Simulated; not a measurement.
```yaml
crystal:
  lattice:
    - [4.55827, 0.00000, 0.00000]
    - [-2.27914, 3.94758, 0.00000]
    - [0.00000, 0.00000, 5.75203]
  atoms:
    - { symbol: Ga, position: [0.33333, 0.66667, 0.50000] }
    - { symbol: Ga, position: [0.66667, 0.33333, 0.50000] }
    - { symbol: P, position: [0.00000, 0.00000, 0.30947] }
    - { symbol: P, position: [0.00000, 0.00000, 0.69053] }
```

Space group P6/mmm; a structure generated by program, which may or may not match a known phase.

These are results of DFT PBE, scalar-relativistic, plane waves, PAW, not measurements.

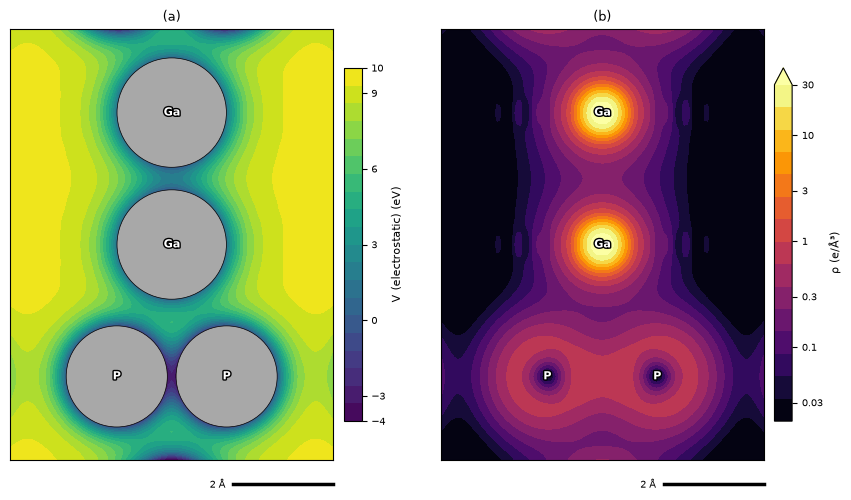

GaP. (a) electrostatic potential (local pseudopotential plus Hartree) felt by an electron; (b) valence pseudo-density on the (110) plane of the conventional cell. Grey discs cover the atomic cores in the potential map.

> What does the map show?

The plane passes through Ga and P nuclei. P–P (2.19 Å): ρ is about 0.8 e/Å³ halfway. Ga–Ga (2.63 Å): ρ at the midpoint is about 0.27 e/Å³. Ga–P (2.85 Å): ρ at the midpoint is about 0.22 e/Å³. The density dies away to nearly zero in the voids. Outside the cores the potential energy rises away from the atoms and is highest about 2.9 Å from the nearest atoms; its zero is arbitrary.

Run time: the PBE cell relaxation behind this (4 atoms in its input) took 5.2 min (wall time) on one thread of AMD EPYC (Zen 3), with a peak memory of 0.51 GiB. Command: `dft run input.yaml --threads 1 --pin off --max-ram 2560MiB --backend cpu --events-out ev --progress --plain --runs-dir out`. The host was shared with other jobs. The program was a development build.
